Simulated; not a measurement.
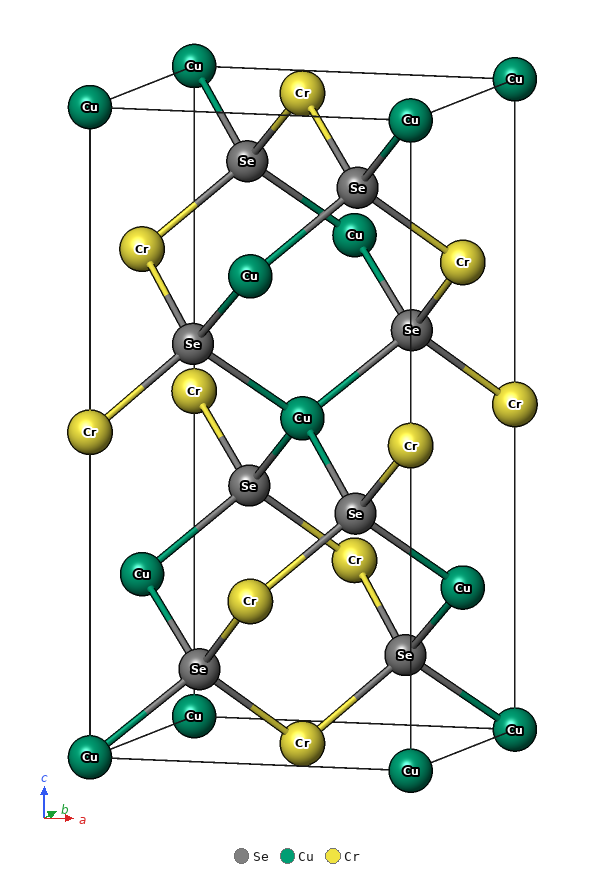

Ball-and-stick representation of a periodic structure, projected slightly off an axis. The lines enclose the conventional unit cell; boundary atoms appear with their images. Cell: a = 5.61 Å, b = 5.61 Å, c = 10.91 Å, α = 90.00°, β = 90.00°, γ = 90.00°.

This is a generated cell, made by putting these elements into a known structure type (the compound may or may not exist in this form), not relaxed. A calculation with the program used it as input.

What is this?

Formula: CrCuSe2. Its lattice is body-centred tetragonal, its space group I-42d (No. 122). Type of structure: chalcopyrite. It has 16 atoms to the cell (4 Cr, 4 Cu, 8 Se). The Se atoms are each bonded to two Cu and two Cr in a tetrahedral arrangement (about 2.4 Å to Cu, 2.4 Å to Cr). About every Cu there are four Se in a tetrahedral arrangement at about 2.4 Å. About every Cr there are four Se in a tetrahedral arrangement at about 2.4 Å. The bonds build a three-dimensional framework.

Level of theory: DFT, PAW plane waves, PBEsol. Settings were a cutoff energy of 420 eV, k-points about 0.31 Å⁻¹ apart, Fermi-Dirac smearing of 0.1 eV, spinor wavefunctions.

Which atoms carry magnetic moments in this run, and how do they order?

The state reached is ferromagnetic. Sizes: Cr 2.7 μB; net moment 6.0 μB in the run's cell of 8 atoms.

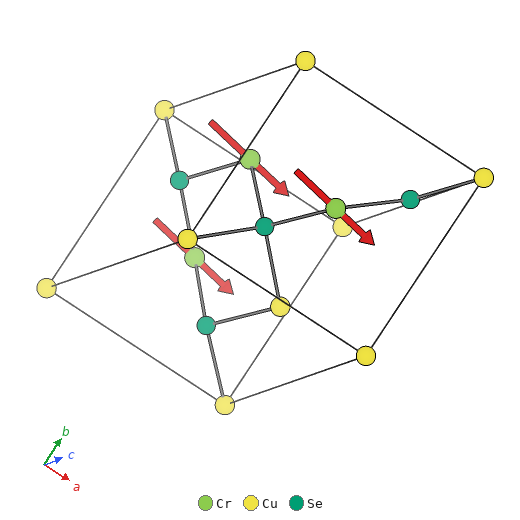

Site moments above 0.25 μB as arrows, small induced ones on non-metal atoms left out (red along the largest or up, blue against, purple across). The run's cell of 8 atoms is drawn, so axes and origin can differ from the first picture.

What does the calculation say: metal or gapped?

No gap: in this calculation bands cross the Fermi level.

List the Bader charges.

Cr +1.03 e; Cu +0.38 e; Se -0.71 e.

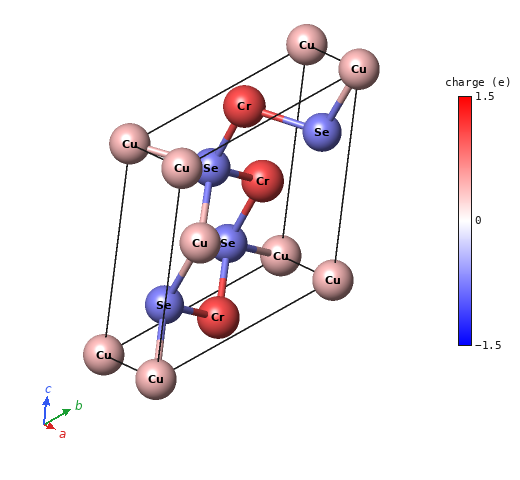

The atoms coloured by those charges. The run's cell of 8 atoms is drawn, so axes and origin can differ from the first picture.

Is the structure relaxed at this level of theory?

No. The largest force is 0.54 eV/Å, on Se. The pressure is -1.8 GPa, so the cell would contract.

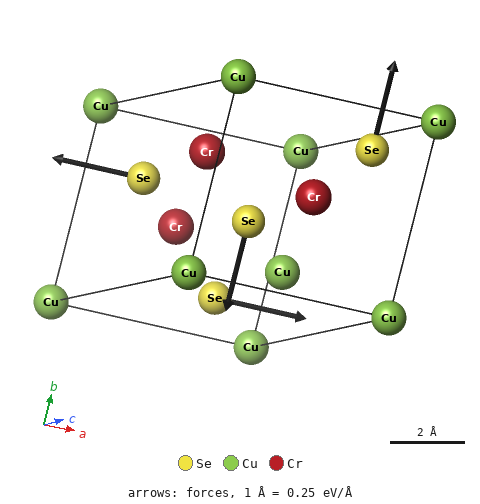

The forces as arrows. The run's cell of 8 atoms is drawn, so axes and origin can differ from the first picture.

Run time: the run behind this (8 atoms in its input) needed 80 s of wall time on 4 threads (processor not recorded). The program was a development build.
